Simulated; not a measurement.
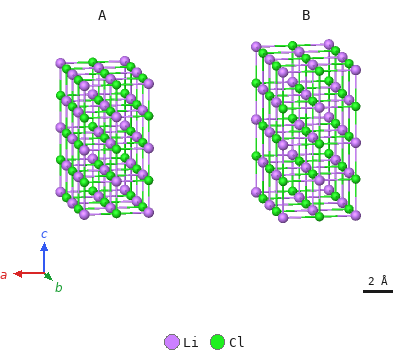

Two geometries of solid LiCl (a generated structure, set up in Fm-3m), drawn at one scale. One is the start of a relaxation, the other its converged end. Style: ball-and-stick. Shown: the conventional cell (4 times the calculation's cell), repeated 1 × 2 × 2 with one cell outlined, from a free direction. Lengths and directions refer to the drawn axes.

Computed with an electronic-structure code, DFT, PBE, PAW with the program's default frozen-core files, scalar-relativistic. Settings: plane-wave cutoff 420 eV; k-point mesh 14 × 14 × 14; occupations fermi dirac; smearing width 0.05 eV; no spin polarisation; cell and atoms relaxed; force threshold 0.005 eV/Å; at most 80 steps.

Question: Which of the two is the end point?

Answer: Structure B is the relaxed one. Case: cell and atoms relaxed from a first guess. After 5 accepted moves (7 points after the start) the energy has fallen by 305 meV per atom. All forces vanish by symmetry, so only the cell relaxes. The pressure goes from 25.75 to 0.01 GPa. At 2 points the geometry stayed and the basis and grid were re-selected for the new cell (energy shift of 1.6 meV per atom at most each time). No atom moves by more than 0.005 Å relative to the cell. The drawn cell changes as follows: a = b = c 4.556 → 5.150 Å (+13.0 %); the volume changes by +44.4 %. Near-neighbour distances that change, for instance: Cl–Li 2.278 → 2.575 Å. The space group stays Fm-3m (No. 225).

Timing: the run behind this (2 atoms in its input) needed 14 s (wall time) on one thread of AMD EPYC 7R43 (Zen 3), with a peak memory of 0.41 GiB. Command: `dft run input.yaml --threads 1 --pin off --max-ram 2048MiB --backend cpu --events-out ev --progress --plain --runs-dir out`. The host was shared with other jobs. The program was a development build.
